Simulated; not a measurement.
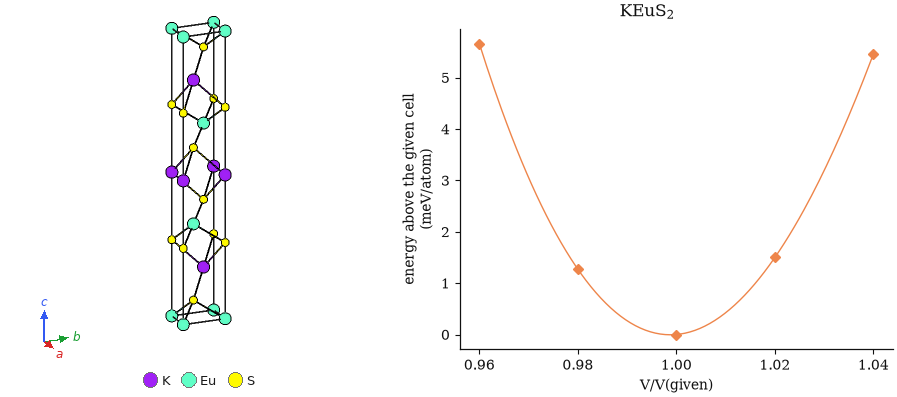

The plot gives the computed energy above the given cell against V/V(given) for KEuS₂, space group R-3m (No. 166) (cell built by us, not taken from a database). The conventional cell is drawn beside the plot.

Starting cell:
```yaml
crystal:
  lattice:
    - [2.07563, 1.19837, 7.17617]
    - [-2.07563, 1.19837, 7.17617]
    - [0.00000, -2.39673, 7.17617]
  atoms:
    - { symbol: K, position: [0.50000, 0.50000, 0.50000] }
    - { symbol: Eu, position: [0.00000, 0.00000, 0.00000] }
    - { symbol: S, position: [0.26499, 0.26499, 0.26499] }
    - { symbol: S, position: [0.73501, 0.73501, 0.73501] }
```

Calculation: plane-wave density functional theory, PAW datasets, Gaussian smearing 0.05 eV: equation of state, the given zero-pressure cell scaled in volume with shape and atoms relaxed (as far as symmetry leaves them free). Level: r2SCAN with D3(BJ)-ATM, collinear spin. Hubbard U_eff: Eu 4 eV. The state reached is ferromagnetic.

| setting | value |
| --- | --- |
| exact exchange fraction | 0 |
| fraction rule | fixed |
| exchange screening | 0 1/Å |
| wave cutoff | 500 eV |
| k mesh | 8×8×8 |

V(given) is 26.77 Å³/atom.

From this curve and the settings, what does the calculation give for the pressure at the same points?

The pressure falls from 1.82 GPa at V/V(given) 0.96 to −1.52 GPa at 1.04, and changes sign near 1.00.

```json
{"V/V(given)": "0.96", "pressure (GPa)": "1.82"}
{"V/V(given)": "0.98", "pressure (GPa)": "0.83"}
{"V/V(given)": "1.00", "pressure (GPa)": "-0.05"}
{"V/V(given)": "1.02", "pressure (GPa)": "-0.83"}
{"V/V(given)": "1.04", "pressure (GPa)": "-1.52"}
```

Limits of the calculation: a gap on the mesh alone may be smaller or close between its points; no spin-orbit coupling, which matters for these elements; state of the open shells carried from another run.

Cost: 5 of the runs behind this (inputs of 4 atoms) took 1.9 to 2.2 min of wall time each (median 2 min), on 4 threads of Arm Neoverse V1. Launch command: `dft run input.yaml --threads 4 --pin off --max-ram 6144MiB --backend cpu --events-out ev --progress --plain --runs-dir out`. The hosts were shared, and the program was a development build.
